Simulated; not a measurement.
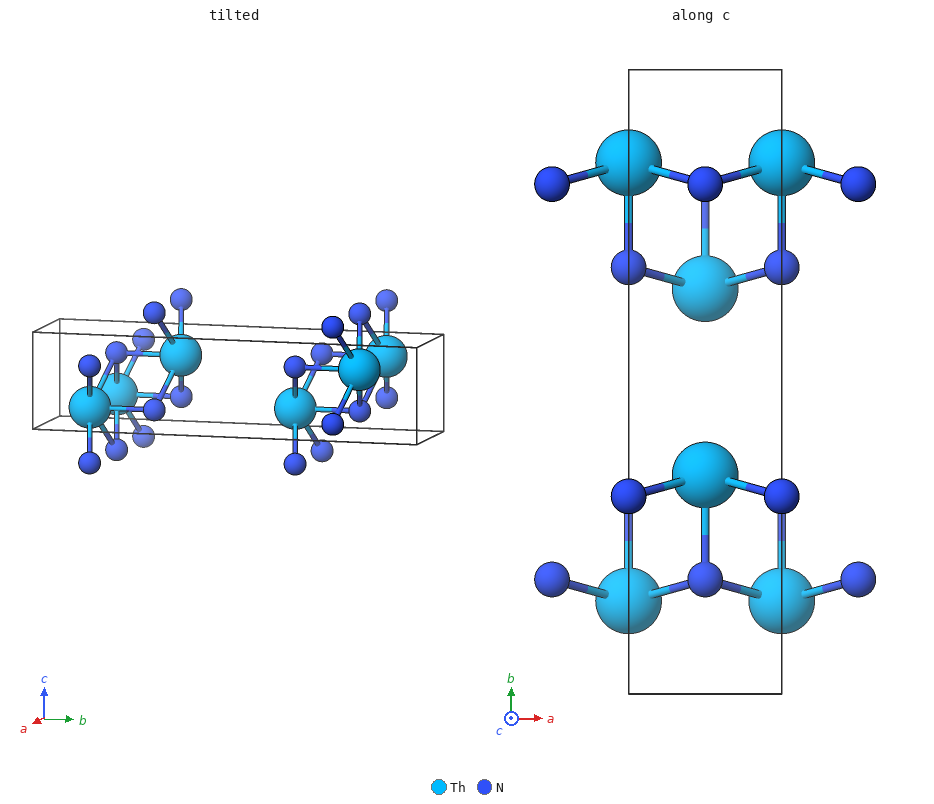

Ball-and-stick model, viewed slightly off an axis and along the c axis. The wireframe shows the conventional unit cell. A few atoms beyond the faces are included. Cell: a = 3.47 Å, b = 14.14 Å, c = 3.47 Å, α = 90.00°, β = 90.00°, γ = 90.00°.

It goes back to a structure type filled with these elements by a generator (whether the compound takes this form wasn't checked). Earlier steps of the study may have refined or changed the cell and positions. A calculation with the program used it as input.

Question: Notes on the structure:

Answer: This is ThN. The structure has Cmcm (No. 63) symmetry and a base-centred orthorhombic lattice. The cell comprises 4 formula units: 4 Th, 4 N. Each Th atom is coordinated by five N in a distorted square pyramidal arrangement at about 2.4 to 2.5 Å. Each N atom is coordinated by five Th at about 2.4 to 2.5 Å. The bonds build ThN layers parallel to (010).

Method used: unnamed code, DFT PBE, scalar-relativistic, plane waves, PAW. It ran with plane-wave cutoff 420 eV, k-points about 0.19 Å⁻¹ apart, Gaussian smearing of 0.05 eV, no spin polarisation.

Question: How large a gap does the method give, if there is one?

Answer: A metal: bands cross the Fermi level.

Question: State the Bader charges by element.

Answer: Th +1.73 e; N -1.73 e.

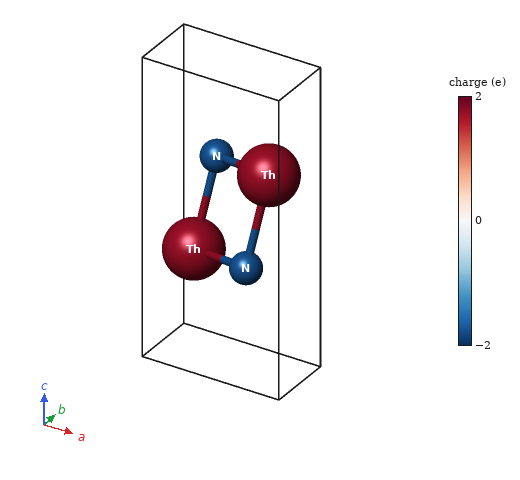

The atoms coloured by those charges. The run's cell of 4 atoms is drawn in a reduced setting, so axes and origin can differ from the first picture.

Question: Does this geometry sit at a stationary point of the energy?

Answer: Yes. All forces vanish to within 0.01 eV/Å. The pressure is 0.0 GPa, close to zero.

The PBE single point behind this (4 atoms in its input) took 70 s (wall time) on 2 threads of Arm Neoverse V1. Launch command: `dft run input.yaml --threads 2 --pin off --max-ram 3072MiB --backend cpu --events-out ev --progress --plain --runs-dir out`. The host was shared, and the program was a development build.
